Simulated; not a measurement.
# TlS: what the fields show

The calculation's input:

```
crystal:
  lattice:
    - [4.7140927156, 0.0140013607, 0.0241623047]
    - [-0.0132616327, 5.3347321174, 0.0011597029]
    - [-0.0437860123, -0.0032933408, 9.8058248924]
  atoms:
    - { symbol: Tl, position: [0.5000026583, 0.7622909393, 0.8470477639] }
    - { symbol: Tl, position: [0.9999841397, 0.7377541309, 0.3475676651] }
    - { symbol: Tl, position: [-0.0004000791, 0.2104502685, 0.6738000608] }
    - { symbol: Tl, position: [0.500145256, 0.2895427575, 0.1742682312] }
    - { symbol: S, position: [0.4997535941, 0.0415711088, 0.4633412377] }
    - { symbol: S, position: [1.0007706857, 0.0730027908, 0.0152370006] }
    - { symbol: S, position: [0.4995219788, 0.426958013, 0.5153176976] }
    - { symbol: S, position: [1.0002217665, 0.4584299912, 0.9634203433] }
basis:
  ecutwfc: 500
kpoints:
  mp_grid: { grid: [6, 6, 4] }
  band_path:
    path:
      - [[0.0, 0.0, 0.0], [0.0, 0.0, 0.5]]
      - [[0.0, 0.5, 0.0], [0.0, 0.0, 0.0], [-0.5, 0.0, 0.0]]
      - [[-0.5, -0.5, -0.5], [0.0, 0.0, 0.0], [-0.5, -0.5, 0.0]]
      - [[-0.5, 0.0, -0.5], [0.0, 0.0, 0.0], [0.0, -0.5, 0.5]]
    npoints: 14
hamiltonian:
  xc: r2scan
scf:
  occupations: { method: gaussian, width: 0.02 }
  n_extra_bands: 20
output:
  forces: true
  stress: true
  eigenvalues: true
  populations: true
  dos: { projected: true, de: 0.02, nscf_kmesh: { grid: [9, 9, 6] } }
  bader: true
  write_density: true
  write_potential: true
  elf: true
  volumetric_format: npy
```

Run with:

```sh
dft run input.yaml --threads 1 --pin off --max-ram 2560MiB --backend cpu --events-out ev --progress --plain --runs-dir out
```

Below, planes, directions and counts refer to the standardised cell (a = 4.71 Å, b = 5.33 Å, c = 9.81 Å, α = 90.01°, β = 89.96°, γ = 89.97°).

Space group Pm (the run itself found P1); a generated structure, not necessarily the stable one.

Level of theory: DFT r2SCAN, scalar-relativistic, plane waves, PAW.

In a PAW calculation such maps are meaningful between the atoms, not at the nuclei.

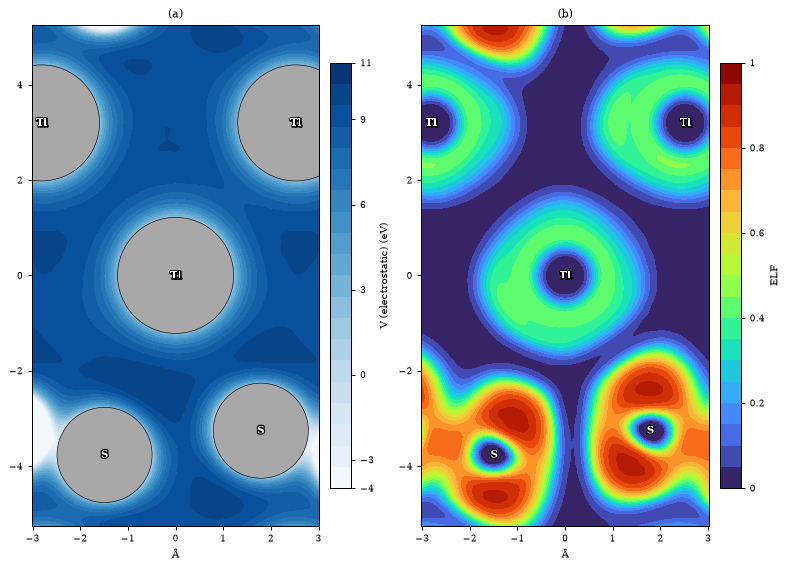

Figure 1. (a) electrostatic potential (local pseudopotential plus Hartree) felt by an electron; (b) ELF on the (100) plane of the standardised cell. Grey discs cover the atomic cores in the potential map.

### What do the fields say about this system?

The plane passes through Tl and S nuclei.
The ELF also peaks beside S, away from the bonds: lone-pair regions.
Outside the cores the potential energy rises away from the atoms and is highest about 1.7 Å from the nearest atoms; its zero is arbitrary.

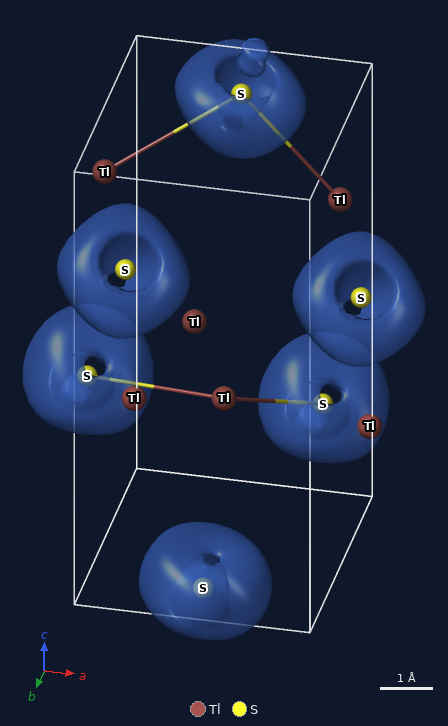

Figure 2. Isosurface of the ELF at 0.75 (blue), seen at an oblique angle. Only the valence region is drawn (cores and ρ < 0.01 e/Å³ removed). Sticks mark near contacts.

### Identify the bonds, lone pairs and shells in this picture.

The ELF exceeds this value in two regions between bonded S–S atoms (shared pairs) and four regions wrapped around S (the valence shell of each), counted in one cell of 8 atoms. Regions shared between cells count once. Profiles from the grid: S–S (2.12 Å): the ELF peaks at about 0.80 between the atoms (a shared electron pair). Tl–S (3.05 Å): the ELF peaks at about 0.85 in the valence shell of S, 0.8 Å from its nucleus, and drops to about 0.15 between the two atoms.

### Does the calculation give a band gap?

It is gapped, with a Kohn–Sham gap of 1.5 eV at the computed k-points, an upper bound to the gap of this method.

### Which way does charge flow, and how much by Bader's partition?

Electrons move from Tl towards S. Bader charges: Tl +0.57 and S −0.57 e.

The r2SCAN single point behind this (8 atoms in its input) took 12 min on one thread of Intel Xeon at 2.7 GHz, with a peak memory of 1.9 GiB. The host was shared, so the time is rough. The program was a development build.
